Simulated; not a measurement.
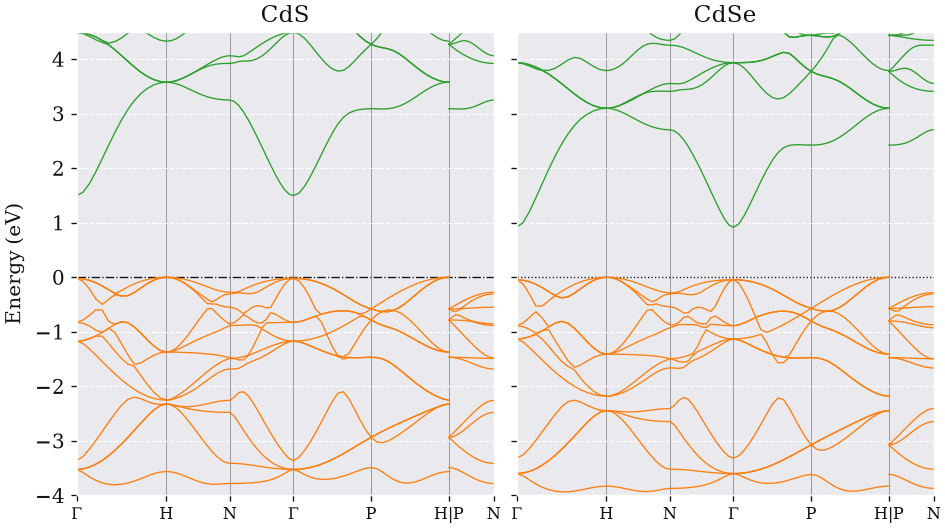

Band structures of two compounds with space group I-43m and 8 atoms in the cell that differ in one element, each in its own cell. Zero is the valence-band top, or the Fermi level for a metal. Method: DFT PBE, scalar-relativistic, plane waves, PAW, no spin polarisation.

What does putting Se in place of S do to the gap?

Gaps along the path: CdS 1.50 eV, at 33.0 Å³ per atom; CdSe 0.92 eV, at 37.8 Å³ per atom. Going from S to the heavier Se narrows the gap by 0.58 eV.

CdS and CdSe: the structure is an invented one, so it need not be a known or stable phase.

Cost: of two timed runs behind this (PBE single point), the shorter took 4.3 min of wall time and the longer 5.8 min, on one thread of Arm Neoverse V1 or Arm Neoverse V2. Shared hosts; development build.
